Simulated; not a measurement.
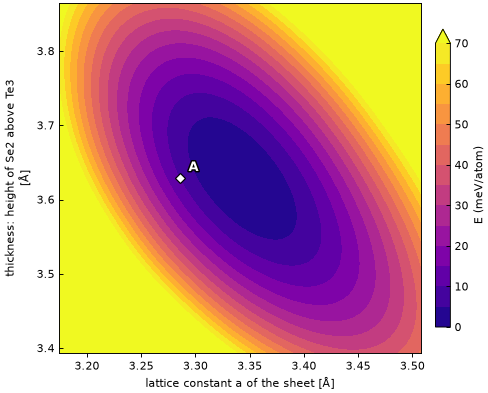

A two-dimensional sheet of TeWSe of the 1T type (3 atoms in the cell). 
- The lattice constant and the thickness of a sheet are varied, nothing relaxed.
- The first coordinate is: lattice constant a of the sheet (both vectors scaled alike); the second: thickness: height of Se2 above Te3, all heights scaled alike.
- The grid has 7 × 7 points.
- Points are written as (first, second).
- Energies are in meV/atom, from the lowest grid point.
- All numbers below come from DFT PBE+D3(BJ), scalar-relativistic, plane waves, PAW. Settings: cutoff 420 eV, k-mesh 12×12×1, gaussian smearing 0.01 eV, no spin polarisation.

Drawn: filled contours, one colour for all values above the top of the scale, the point A. Between grid points the surface is interpolated.

### Is A at rest? If not, where is it pushed?

A, at (3.286 Å, 3.629 Å), is not a stationary point. The computed force is 360 meV/atom for each Å towards larger values of the first coordinate and 124 meV/atom for each Å towards larger values of the second coordinate.

Time and hardware: the run behind this (3 atoms in its input) took 13 min (wall time) on one thread of Arm Neoverse V2. Launch command: `dft run input.yaml --threads 1 --pin off --max-ram 3072MiB --backend cpu --events-out ev --progress --plain --runs-dir out`. The host was shared, so the time is rough. The program was a development build.
